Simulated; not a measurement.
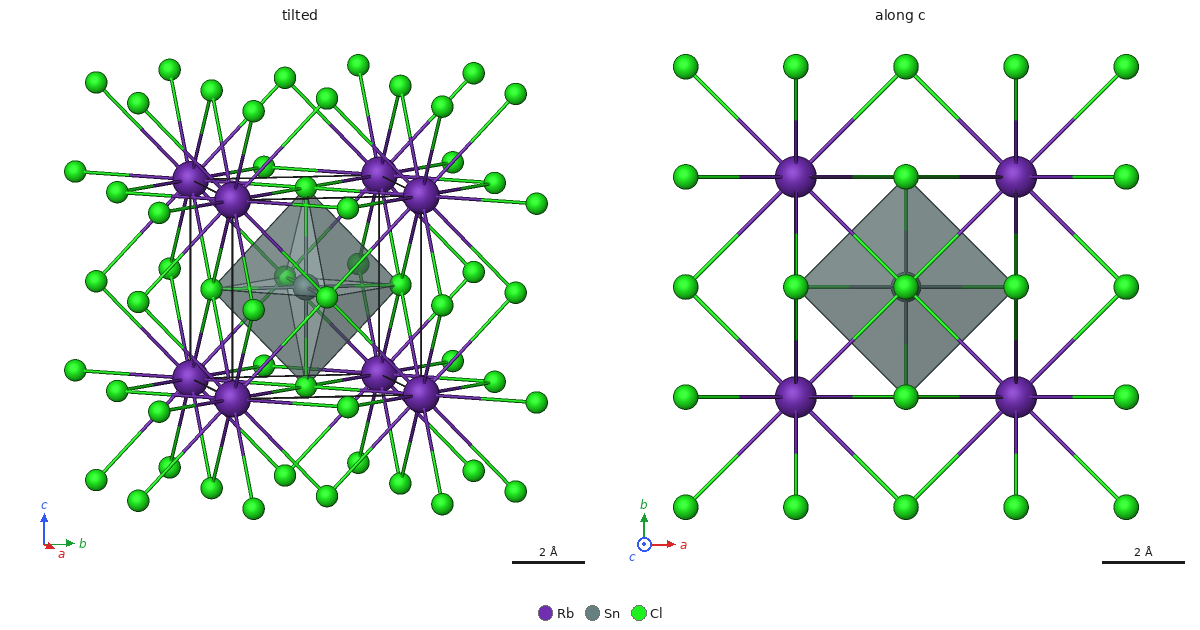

An orthographic polyhedral view of the structure, slightly off an axis and along the c axis. The frame is the conventional unit cell; atoms at its boundary are shown with their periodic copies. Some atoms of the next cells are drawn as well.

RbSnCl$_{3}$, space group P4/mmm (No. 123), a = 5.412 Å, b = 5.412 Å, c = 5.599 Å, α = 90.00°, β = 90.00°, γ = 90.00°. Starting structure: a structure type filled with these elements by a generator (whether the compound takes this form wasn't checked). The cell was then strained or its atoms displaced on purpose. An electronic-structure calculation with the program was run on it.

This one geometry was computed with an electronic-structure code (DFT, plane waves, PAW) at three levels of theory: HSE06, PBE and r2SCAN. It was relaxed with r2SCAN and then strained.

Q: How does the band gap change with the level of theory?

A: PBE: a gap of 0.37 eV, direct; r2SCAN: a gap of 0.51 eV, direct; HSE06: a gap of 0.84 eV, direct.

Q: Collect the results in a table.

A:
| level | cutoff (eV) | k-mesh of the run's cell | gap (eV) | pressure (GPa) |
| --- | --- | --- | --- | --- |
| HSE06 | 420 | 4×4×4 | 0.84 | 1.7 |
| PBE | 420 | 6×6×6 | 0.37 | 1.9 |
| r2SCAN | 500 | 6×6×6 | 0.51 | 1.1 |

Gaps are taken on the k-mesh, the band path or extra points of each run.

Wall-clock times with 5 atoms in the input: PBE single point, 21 s; r2SCAN single point, 33 s; HSE06 single point, 6.1 min. They ran on 2 threads (processor not recorded). Launch command: `dft run input.yaml --threads 2 --pin off --max-ram 2211MiB --backend cpu --events-out ev --progress --plain --runs-dir out`. Each time covers all that its run computed. The program was a development build.
